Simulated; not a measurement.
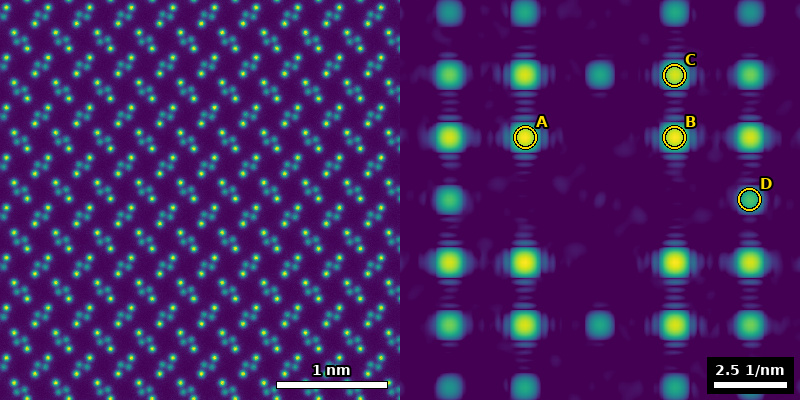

HAADF-like image of a crystal. Simulation: incoherent imaging, intensity Z^1.7 per atom, probe width 0.50 Å, thin sample. The probe carries 25 % of its weight in a tail 2.5 times as wide. Shot noise was added.

The right panel is the modulus of the image's Fourier transform on a logarithmic scale.

Question: Which lattice spacings do the marked spots stand for, and what angle do A and B enclose?

Answer: A: 2.9 Å, B: 2.9 Å, C: 2.0 Å, D: 1.9 Å; A and B enclose about 100°.

The crystal is InSe (Pnma, No. 62) along [110]; the spots are (-1 1 -1), (1 -1 -1), (1 -1 -2) and (2 -2 0). Atomic positions: coordinates from a relaxation (final pressure about 1.3 GPa) with DFT, PAW plane waves, pbe; the starting structure was generated, so it need not be a known form of this composition.

Run time: the run behind this (8 atoms in its input) took 5.5 min on 2 threads of Arm Neoverse N1, with a peak memory of 0.72 GiB. The host was shared with other jobs. The program was a development build.
